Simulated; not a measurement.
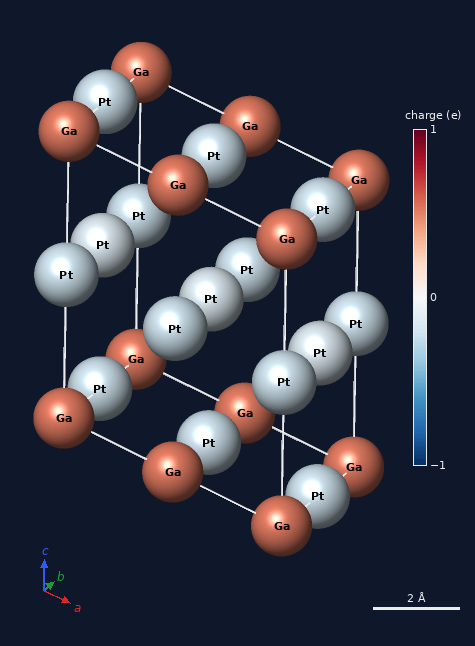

A spheres-only rendering, viewed slightly off an axis. One simulation cell is outlined, and atoms on its boundary appear in each equivalent place. The atoms of this GaPt3 cell are coloured by their Bader charge.

Theory: DFT, PAW plane waves, HSE06. Numerical settings: an energy cutoff of 420 eV, k-points on a 2×2×2 grid, Fermi-Dirac smearing of 0.1 eV, no spin polarisation. The pressure of the cell is -24 GPa.

Q: Summarise the charge transfer.

A: Most positive: Ga; most negative: Pt. Charges: about Ga +0.5 e; Pt -0.2 to -0.1 e.

Note that this is a generated cell, made by putting these elements into a known structure type (the compound may or may not exist in this form), and that it hasn't been relaxed. It was run through an electronic-structure code as a DFT input.

At this level of theory the cell isn't at rest (stretched, at -24 GPa), so its distances can differ from those at equilibrium, the more so the softer the solid.

Run time: the run behind this (8 atoms in its input) took 49 s on 2 threads of Intel Xeon 6975P-C (Granite Rapids), with a peak memory of 1.6 GiB. The host was shared, so the time is rough. The program was a development build.
